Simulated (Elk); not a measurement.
# CuO (P-6m2) in Elk: single point with PBE

Aim: the single point of CuO with PBE.

Program: Elk 11.2.3 (patched build). These are calculated values, not measurements. Logs are shortened: lines on timing, memory, paths and dates and some standing lists are left out, and cuts for length are marked.

## (1) The crystal as given

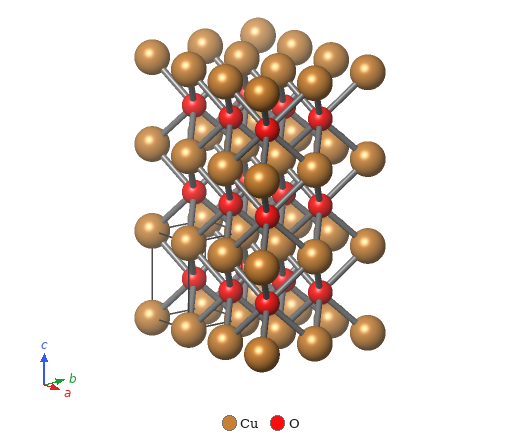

The structure, seen slightly off an axis (copper orange, oxygen red).

Measurements of this composition are mostly on another form, of space group No. 15.

## (2) Single point, PBE

Input file elk.in:

```
tasks
  0

xctype
  20

rgkmax
  8.0

gmaxvr
  14.0

lmaxapw
  9

lmaxo
  8

nrmtscf
  1.5

nempty
  8

epspot
  1e-06

epsengy
  1e-05

maxscl
  120

stype
  3

swidth
  0.001837466

tforce
  .true.

sppath
  './'

avec
  5.35987765830 0.00000000000 0.00000000000
  -2.67993881970 4.64179021581 0.00000000000
  0.00000000000 0.00000000000 5.23097503628

atoms
  2
  'Cu.in'
  1
  0.0000000000 0.0000000000 0.0000000000   0.000 0.000 0.000
  'O.in'
  1
  0.6666666667 0.3333333333 0.5000000000   0.000 0.000 0.000

ngridk
  11 11 10
```

Input file Cu.in:

```
 'Cu'                                       : spsymb
 'copper'                                   : spname
  -29.0000                                  : spzn
   115837.2717                              : spmass
  0.371391E-06    2.1600    42.9740    500    : rminsp, rmt, rmaxsp, nrmt
  10                                        : nstsp
   1   0   1   2.00000  T                   : nsp, lsp, ksp, occsp, spcore
   2   0   1   2.00000  T
   2   1   1   2.00000  T
   2   1   2   4.00000  T
   3   0   1   2.00000  T
   3   1   1   2.00000  F
   3   1   2   4.00000  F
   3   2   2   4.00000  F
   3   2   3   6.00000  F
   4   0   1   1.00000  F
   1                                        : apword
    0.1500   0  F                           : apwe0, apwdm, apwve
   0                                        : nlx
   5                                        : nlorb
   0   2                                    : lorbl, lorbord
    0.1500   0  F                           : lorbe0, lorbdm, lorbve
    0.1500   1  F
   1   2                                    : lorbl, lorbord
    0.1500   0  F                           : lorbe0, lorbdm, lorbve
    0.1500   1  F
   2   2                                    : lorbl, lorbord
    0.1500   0  F                           : lorbe0, lorbdm, lorbve
    0.1500   1  F
   1   2                                    : lorbl, lorbord
    0.1500   0  F                           : lorbe0, lorbdm, lorbve
   -2.6152   0  T
   2   2                                    : lorbl, lorbord
    0.1500   0  F                           : lorbe0, lorbdm, lorbve
   -0.1918   0  T
```

Input file O.in:

```
 'O'                                        : spsymb
 'oxygen'                                   : spname
  -8.00000                                  : spzn
   29165.12205                              : spmass
  0.707107E-06    1.6200    30.4661    300    : rminsp, rmt, rmaxsp, nrmt
   4                                        : nstsp
   1   0   1   2.00000  T                   : nsp, lsp, ksp, occsp, spcore
   2   0   1   2.00000  F
   2   1   1   2.00000  F
   2   1   2   2.00000  F
   1                                        : apword
    0.1500   0  F                           : apwe0, apwdm, apwve
   0                                        : nlx
   3                                        : nlorb
   0   2                                    : lorbl, lorbord
    0.1500   0  F                           : lorbe0, lorbdm, lorbve
    0.1500   1  F
   1   2                                    : lorbl, lorbord
    0.1500   0  F                           : lorbe0, lorbdm, lorbve
    0.1500   1  F
   0   2                                    : lorbl, lorbord
    0.1500   0  F                           : lorbe0, lorbdm, lorbve
   -0.8727   0  T
```

Potentials or basis: APW+lo.

Started as:

```bash
$ OMP_NUM_THREADS=4 elk
```

INFO.OUT:

```text
┌─────────────────────────┐
│ Elk code version 11.2.3 │
└─────────────────────────┘

All units are atomic (Hartree, Bohr, etc.)

┌─────────────────────────────────────────────────┐
│ Ground-state run starting from atomic densities │
└─────────────────────────────────────────────────┘

Lattice vectors :
   5.359877658       0.000000000       0.000000000
  -2.679938820       4.641790216       0.000000000
   0.000000000       0.000000000       5.230975036

Reciprocal lattice vectors :
   1.172262822      0.6768062529      -0.000000000
   0.000000000       1.353612510       0.000000000
   0.000000000      -0.000000000       1.201149932

Unit cell volume      :    130.1436651
Brillouin zone volume :    1.905972245

Muffin-tin inner radius fraction :   0.1000000000E-01

Nuclei treated as point charges

Species : 1 (Cu)
 parameters loaded from : Cu.in
 name : copper
 nuclear charge    :   -29.00000000
 electronic charge :    29.00000000
 atomic mass :    115837.2717
 muffin-tin radius :    2.160000000
 number of radial points in muffin-tin :    749
 inner part over the whole radius :   0.9902155737E-02
 number on inner part of muffin-tin    :    533
 approximate nuclear radius :   0.7406004541E-04
 number of mesh points to nuclear radius :    268
 atomic positions (lattice), magnetic fields (Cartesian) :
  1 :   0.00000000  0.00000000  0.00000000    0.00000000  0.00000000  0.00000000

Species : 2 (O)
 parameters loaded from : O.in
 name : oxygen
 nuclear charge    :   -8.000000000
 electronic charge :    8.000000000
 atomic mass :    29165.12205
 muffin-tin radius :    1.620000000
 number of radial points in muffin-tin :    449
 inner part over the whole radius :   0.9697086216E-02
 number on inner part of muffin-tin    :    311
 approximate nuclear radius :   0.5115538663E-04
 number of mesh points to nuclear radius :    141
 atomic positions (lattice), magnetic fields (Cartesian) :
  1 :   0.66666667  0.33333333  0.50000000    0.00000000  0.00000000  0.00000000

Total number of atoms per unit cell :    2
Total muffin-tin volume :    60.02211313
 ratio of muffin-tin to unit cell volume :   0.4611988843

Spin treatment :
 spin-unpolarised

Number of Bravais lattice symmetries :   24
Number of crystal symmetries         :   12
Crystal has no inversion symmetry
Complex Hermitian eigensolver will be used

k-point grid :     11    11    10
k-point offset :    0.000000000       0.000000000       0.000000000
k-point set is reduced with full crystal symmetry group
Total number of k-points :      156

Muffin-tin radius times maximum |G+k| :    8.000000000
 using average radius
Maximum |G+k| for APW functions       :    4.232804233
Maximum (1/2)|G+k|²                   :    8.958315837
Maximum |G| for potential and density :    14.00000000
Constant for pseudocharge density :    8
 order of it for each species :   15  15
 order of it for pair densities of each species (exact exchange by exxq0 0: 17) :   15   9
Radial integration step length :    1

G-vector grid sizes :     24    24    24
Number of G-vectors :     6029

Maximum angular momentum used for
 APW functions            :    9
 outer part of muffin-tin :    8
 inner part of muffin-tin :    2

Total nuclear charge    :   -37.00000000
Total core charge       :    14.00000000
Total valence charge    :    23.00000000
Total excess charge     :    0.000000000
Total electronic charge :    37.00000000

Effective Wigner radius, rₛ :   0.9434326452

Number of empty states         :     16
Total number of valence states :     28
Total number of core states    :     14

Third-order local-orbitals added for an l without core states : T
Total number of local-orbitals :     30

Exchange-correlation functional :     20     0     0
 Perdew-Burke-Ernzerhof, Phys. Rev. Lett. 77, 3865 (1996)
 gradient requirement :    1
 generalised gradient approximation (GGA)
[... 18 lines left out ...]

Energies :
 Fermi                       :     0.16923376646322
 sum of occupied eigenvalues :     -987.28801146254
 electron kinetic            :      1750.6882336844
 core electron kinetic       :      1557.2020188452
 Coulomb                     :     -3405.3082102772
 Coulomb potential           :     -2652.7948661085
 nuclear-nuclear             :     -287.77558898102
 electron-nuclear            :     -3591.0930132868
 Madelung                    :     -2078.9107772230
 xc potential                :     -85.181379038385
 exchange                    :     -73.892380776777
 correlation                 :     -1.6607338527619
 electron entropic           :    -0.13889304091523E-02
 total energy                :     -1730.1744801528

Density of states at Fermi energy :    126.0360208
 (states/Hartree/unit cell)

Estimated indirect band gap :   0.2992708959E-03
 from k-point 76 to k-point 86
Estimated direct band gap   :   0.4960586948E-02
 at k-point 85

Charges :
 core                        :    14.00000000
 valence                     :    23.00000000
 interstitial                :    2.397284998
 muffin-tins (core leakage)
  species : 1 (Cu)
   atom 1                    :    26.83173857     (  0.6555492450E-03)
  species : 2 (O)
   atom 1                    :    7.770976429     ( -0.8481823941E-06)
 total in muffin-tins        :    34.60271500
 total calculated charge     :    36.99900905
 total charge                :    37.00000000
 error                       :   0.9909455775E-03

┌─────────────────┐
│ Loop number : 2 │
└─────────────────┘

Energies :
 Fermi                       :     0.16586790423996
 sum of occupied eigenvalues :     -987.39834343851
 electron kinetic            :      1750.9560819224
 core electron kinetic       :      1557.0842696863
 Coulomb                     :     -3405.7897442738
 Coulomb potential           :     -2652.4380372071
 nuclear-nuclear             :     -287.77558898102
 electron-nuclear            :     -3592.4099774814
 Madelung                    :     -2079.5707256702
 xc potential                :     -85.916388153794
 exchange                    :     -73.928862750979
 correlation                 :     -1.6611970953148
 electron entropic           :    -0.13235868751370E-02
 total energy                :     -1730.4250457846

Density of states at Fermi energy :    119.9415318
 (states/Hartree/unit cell)

Estimated indirect band gap :   0.3246340520E-03
 from k-point 76 to k-point 86
Estimated direct band gap   :   0.5049954870E-02
 at k-point 85

Charges :
 core                        :    14.00000000
 valence                     :    23.00000000
 interstitial                :    2.389521965
 muffin-tins (core leakage)
  species : 1 (Cu)
   atom 1                    :    26.86395696     (  0.6517767614E-03)
  species : 2 (O)
   atom 1                    :    7.746521079     ( -0.8480364002E-06)
 total in muffin-tins        :    34.61047803
 total calculated charge     :    36.99901398
 total charge                :    37.00000000
 error                       :   0.9860166977E-03

RMS change in Kohn-Sham potential (target) :    1.080715102     (  0.1000000000E-05)
Absolute change in total energy (target)   :   0.2505656317     (  0.1000000000E-04)

[... 14 loops left out; their totals and residuals stand in TOTENERGY.OUT and RMSDVS.OUT ...]

┌──────────────────┐
│ Loop number : 17 │
└──────────────────┘

Energies :
 Fermi                       :     0.22429776795909
 sum of occupied eigenvalues :     -984.99901072618
 electron kinetic            :      1758.4003492838
 core electron kinetic       :      1556.9912522579
 Coulomb                     :     -3412.5040276992
 Coulomb potential           :     -2644.5731618376
 nuclear-nuclear             :     -287.77558898102
 electron-nuclear            :     -3613.6205443803
 Madelung                    :     -2090.2174467804
 xc potential                :     -98.826198172372
 exchange                    :     -74.454057276658
 correlation                 :     -1.6734490973602
 electron entropic           :    -0.87483109465463E-03
 total energy                :     -1730.2320596205

Density of states at Fermi energy :    84.14663242
 (states/Hartree/unit cell)

Estimated indirect band gap :   0.1431785849E-03
 from k-point 102 to k-point 87
Estimated direct band gap   :   0.2546438701E-01
 at k-point 116

Charges :
 core                        :    14.00000000
 valence                     :    23.00000000
 interstitial                :    2.316224847
 muffin-tins (core leakage)
  species : 1 (Cu)
   atom 1                    :    27.57393738     (  0.5928045484E-03)
  species : 2 (O)
   atom 1                    :    7.109837768     ( -0.8459523908E-06)
 total in muffin-tins        :    34.68377515
 total calculated charge     :    36.99910004
 total charge                :    37.00000000
 error                       :   0.8999641189E-03

RMS change in Kohn-Sham potential (target) :   0.9992236766E-06 (  0.1000000000E-05)
Absolute change in total energy (target)   :   0.6955908020E-05 (  0.1000000000E-04)

Convergence targets achieved

┌──────────────────┐
│ Loop number : 18 │
└──────────────────┘

Energies :
 Fermi                       :     0.22429776036666
 sum of occupied eigenvalues :     -984.99901189943
 electron kinetic            :      1758.4003523043
 core electron kinetic       :      1556.9912515752
 Coulomb                     :     -3412.5040311234
 Coulomb potential           :     -2644.5731591607
 nuclear-nuclear             :     -287.77558898102
 electron-nuclear            :     -3613.6205538431
 Madelung                    :     -2090.2174515430
 xc potential                :     -98.826205043109
 exchange                    :     -74.454057481327
 correlation                 :     -1.6734491090638
 electron entropic           :    -0.87483216565249E-03
 total energy                :     -1730.2320602416

Density of states at Fermi energy :    84.14673720
 (states/Hartree/unit cell)

Estimated indirect band gap :   0.1431876947E-03
 from k-point 102 to k-point 87
Estimated direct band gap   :   0.2546440125E-01
 at k-point 116

Charges :
 core                        :    14.00000000
 valence                     :    23.00000000
 interstitial                :    2.316224869
 muffin-tins (core leakage)
  species : 1 (Cu)
   atom 1                    :    27.57393771     (  0.5928045379E-03)
  species : 2 (O)
   atom 1                    :    7.109837420     ( -0.8459527754E-06)
 total in muffin-tins        :    34.68377513
 total calculated charge     :    36.99910004
 total charge                :    37.00000000
 error                       :   0.8999641108E-03

┌──────────────────────────────┐
│ Self-consistent loop stopped │
└──────────────────────────────┘

Warning : core states of species 1 leak from the muffin-tin :   0.5928045379E-03

Warning : forces by one radial function for each l from d on (see nxlo)

Wrote STATE.OUT

Warning : forces can be off the total's slope at a low rgkmax or by a GGA

Forces :
 species :    1 (Cu)
  atom :    1
   Hellmann-Feynman          :     0.00000000   -0.00000000    0.00000000
   IBS                       :    -0.00000000    0.00000000    0.00000000
   total force               :     0.00000000    0.00000000    0.00000000
   total magnitude           :     0.00000000
 species :    2 (O)
  atom :    1
   Hellmann-Feynman          :     0.00000000   -0.00000000    0.00000000
   IBS                       :    -0.00000000    0.00000000    0.00000000
   total force               :    -0.00000000   -0.00000000    0.00000000
   total magnitude           :     0.00000000
```

It took 14 s on 4 threads of Intel Xeon 6975P-C (Granite Rapids), shared host; peak memory 0.12 GiB.

What came out:

```yaml
Free_energy: -47082.0129 eV
Band_gap_on_the_k_mesh: none (metal or under the smearing width)
Density_of_states_at_the_Fermi_level: 3.09 states/eV per cell
```

Levels at points of the mesh, in eV from the Fermi level:
| k point | band 8 | band 9 | band 10 | band 11 | band 12 | band 13 | band 14 | band 15 | band 16 |
| --- | --- | --- | --- | --- | --- | --- | --- | --- | --- |
| (0.00, 0.00, 0.00) | -2.63 | -1.72 | -1.72 | -0.13 | -0.13 | 1.05 | 15.29 | 16.78 | 16.78 |
| (0.00, 0.00, 0.50) | -2.19 | -2.19 | -1.50 | -0.19 | -0.19 | 7.12 | 7.61 | 21.15 | 21.15 |

Caveat: with lmaxo under 10 this program's forces and energies of distorted or low-symmetry cells aren't converged; an odd number of electrons without spin polarisation forces a metal; a magnetic or distorted state may lie lower; the run has no spin polarisation, though such a crystal can be magnetic; semilocal functionals often make such compounds metallic where correlation or magnetic order opens a gap, which also shifts bond lengths; some core charge leaks from the spheres. With open d or f shells a metallic result of PBE can be an artefact of self-interaction; +U or a hybrid may open a gap.

## (3) For comparison

An earlier run on the cell as given: functional PBE; potentials or basis APW+lo converged; rgkmax 10; k mesh 11 × 11 × 10; occupations fermi-dirac, width 0.05 eV; no spin polarisation.

- Band gap on the k mesh: none (metal or under the smearing width)
- Density of states at the Fermi level: 3.08 states/eV per cell
